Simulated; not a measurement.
System: BaMgF₄.

How it was computed, with an electronic-structure code: relaxed lattice of one prototype by several density functionals, zero stress, symmetry kept, spin-unpolarised plane waves.

- prototype: fluorite host
- atoms in cell: 6
- periodic directions: 3

What does the calculation give for the volume per atom by functional? The cases: PBE; PBEsol; r2SCAN.

PBEsol gives 14.628 Å³, r2SCAN 14.789 Å³ and PBE 15.325 Å³. The lattice constant a, in Å, is 4.151 for PBE, 4.070 for PBEsol and 4.089 for r2SCAN. The lattice constant c, in Å, is 18.489 for PBE, 18.353 for PBEsol and 18.383 for r2SCAN.

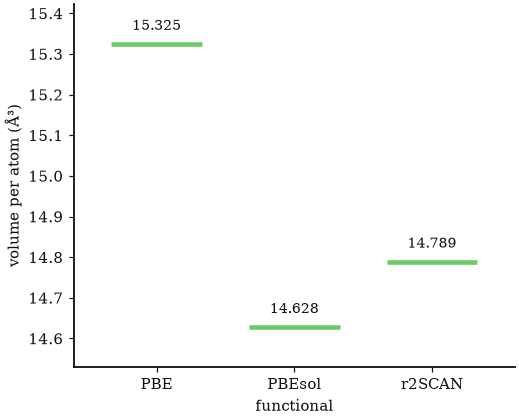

Timing: 3 timed runs behind this (inputs of 6 atoms) took 12 to 31 s of wall time each, on 4 threads of Arm Neoverse V2. The machines were shared with other jobs. The program was a development build.
